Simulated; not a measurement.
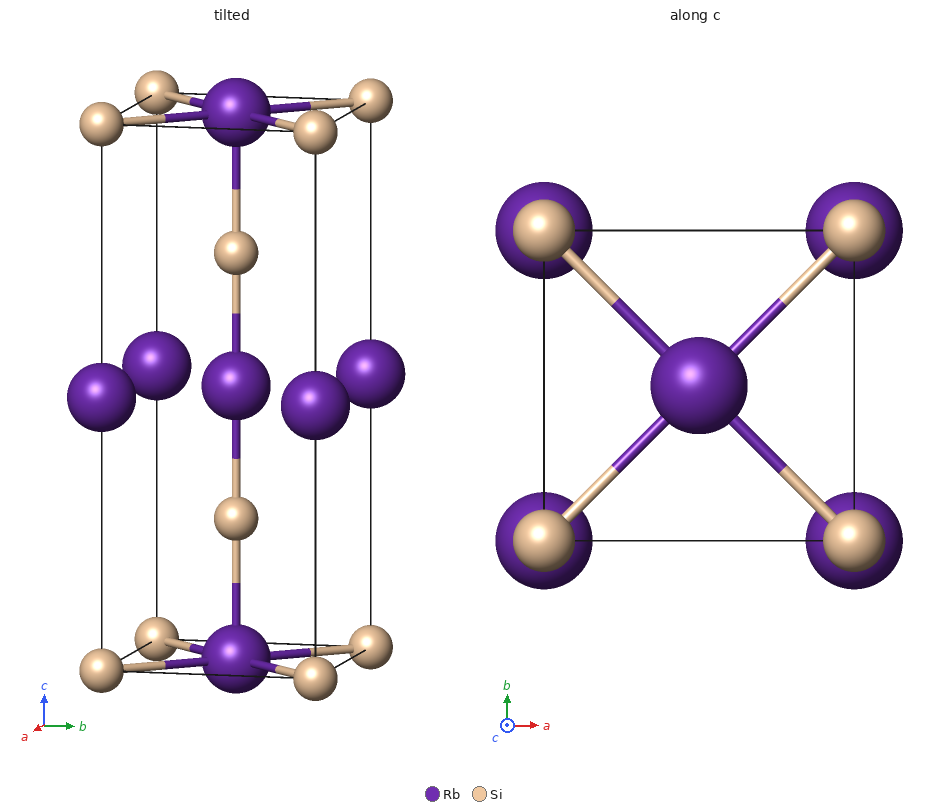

The image is a ball-and-stick drawing of a crystal, viewed slightly off an axis and along the c axis. The lines enclose the conventional unit cell; boundary atoms appear with their images. Cell: a = 5.06 Å, b = 5.06 Å, c = 12.65 Å, α = 90.00°, β = 90.00°, γ = 90.00°.

The initial geometry was a random cell made by a generator, so it need not be a real form of the compound. Earlier steps of the study, as a rule a relaxation of our own, may have changed the cell and positions, so they can lie some per cent off the listed ones. It went into a calculation with the program.

Question: What structure is drawn here?

Answer: Formula: RbSi. It is primitive tetragonal, space group P4/mmm (No. 123). One cell contains 3 Rb, 3 Si, 6 atoms in all. Rb takes three kinds of site: 1b with no bonds drawn; 1c with six Si in a distorted octahedral arrangement at about 3.2 to 3.6 Å; 1d with two Si in a linear arrangement at about 3.1 Å. Si takes two kinds of site: 2h with two Rb in a linear arrangement at about 3.1 to 3.2 Å; 1a with four Rb in a square planar arrangement at about 3.6 Å. The bonds build a three-dimensional framework; some Rb atoms get no bond from the drawing's distance rule.

Method used: DFT PBE, scalar-relativistic, plane waves, PAW. It ran with a 420 eV plane-wave basis, an 8×8×4 grid in reciprocal space, Gaussian smearing of 0.1 eV, no spin polarisation.

Question: What is the electronic character?

Answer: No gap: in this calculation bands cross the Fermi level.

Question: What does a Bader analysis give?

Answer: Rb +0.40 to +0.64 e; Si -0.64 to -0.36 e.

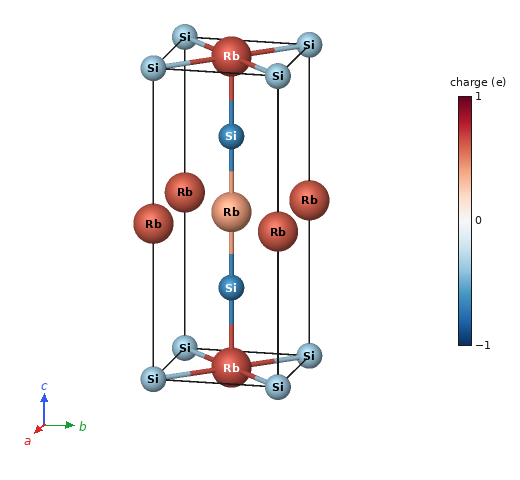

The atoms coloured by those charges. The run's cell of 6 atoms is drawn.

Question: Can this geometry be taken as optimised?

Answer: Yes. The largest force is 0.01 eV/Å. The pressure is 0.0 GPa, close to zero.
